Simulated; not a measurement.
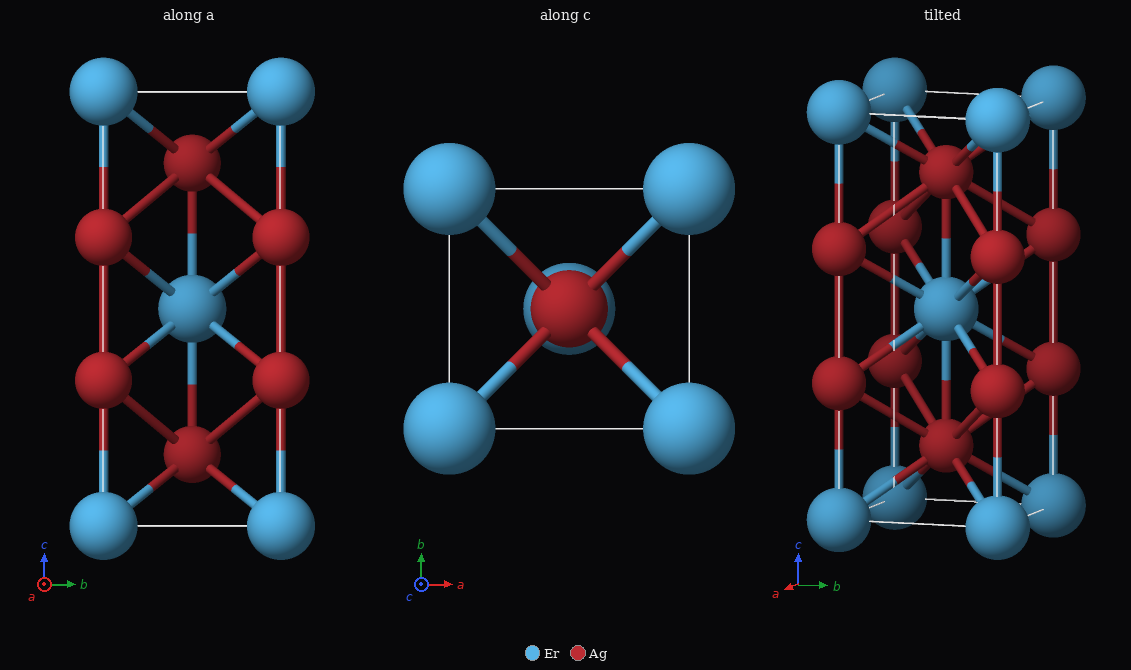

An orthographic ball-and-stick view of the structure, along the a axis, along the c axis and slightly off an axis. Lines trace the edges of the conventional unit cell.

Edges and angles: a = 3.705 Å, b = 3.705 Å, c = 9.068 Å, α = 90.00°, β = 90.00°, γ = 90.00°.

Bond cut-offs: Ag–Ag up to 3.35 Å, Ag–Er up to 3.38 Å (cut-off distances).

What is the chemical formula?

ErAg$_{2}$. The cell holds 2 Er, 4 Ag, counting shared atoms by their share.

State the lattice type.

Body-centred tetragonal.

What extended units do the bonds make?

The bonds build a three-dimensional framework.

The structure was taken from a structure type known for this compound. Earlier steps of the study, as a rule a relaxation of our own, may have changed the cell and positions, so they can lie some per cent off the listed ones. A calculation with the program used it as input.

Timing: the PBE+U single point behind this (3 atoms in its input) needed 31 s on 2 threads of Arm Neoverse V2, with a peak memory of 1 GiB. The host was shared, and the program was a development build.
